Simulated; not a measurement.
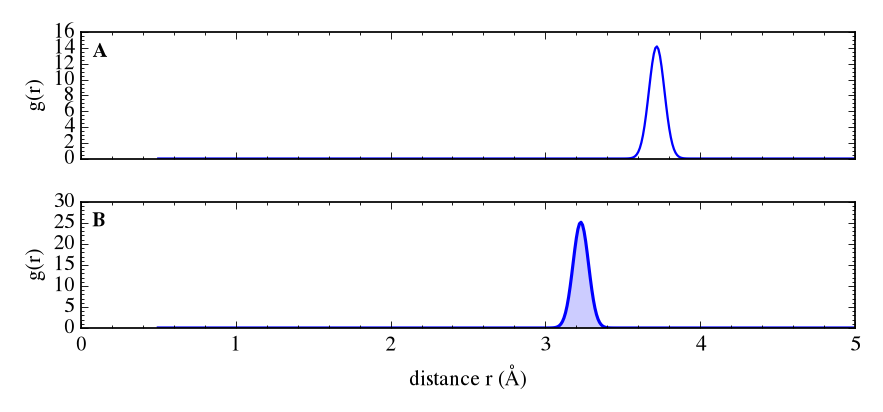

Element-resolved g(r), computed from the atomic positions of SrBr2, each distance broadened by a Gaussian of σ = 0.05 Å. Basis of the simulation: the end point of a relaxation with DFT, PBE, plane waves, PAW; the starting structure was generated, so it need not be a known form of this composition.

```cif
data_structure
_symmetry_space_group_name_H-M 'P 1'
_symmetry_Int_Tables_number 1
_cell_length_a 7.4482
_cell_length_b 7.4482
_cell_length_c 7.4482
_cell_angle_alpha 90.000
_cell_angle_beta 90.000
_cell_angle_gamma 90.000
_cell_volume 413.20
loop_
_atom_site_label
_atom_site_type_symbol
_atom_site_fract_x
_atom_site_fract_y
_atom_site_fract_z
_atom_site_occupancy
Sr1 Sr 0.00000 0.00000 0.00000 1
Br1 Br 0.25000 0.75000 0.75000 1
Br2 Br 0.25000 0.25000 0.75000 1
Sr2 Sr 0.00000 0.50000 0.50000 1
Br3 Br 0.25000 0.25000 0.25000 1
Br4 Br 0.25000 0.75000 0.25000 1
Sr3 Sr 0.50000 0.00000 0.50000 1
Br5 Br 0.75000 0.75000 0.25000 1
Br6 Br 0.75000 0.25000 0.25000 1
Sr4 Sr 0.50000 0.50000 0.00000 1
Br7 Br 0.75000 0.25000 0.75000 1
Br8 Br 0.75000 0.75000 0.75000 1
```

Question: The panels are unlabelled. Name the pair for each.

Answer: panel A is Br–Br (first distance 3.72 Å); panel B is Sr–Br (first distance 3.23 Å).

Question: Tabulate the first and second shells, merging distances less than 0.12 Å apart and averaging over sites.

Answer:
```csv
pair,first shell (Å),neighbours in it,second shell (Å),neighbours in the second
Br–Br,3.72,6 Br per Br,beyond the range,–
Sr–Br,3.23,8 Br per Sr,beyond the range,–
```

Cost: the PBE relaxation behind this (3 atoms in its input) took 3.2 s of wall time on 2 threads (processor not recorded). The program was a development build.
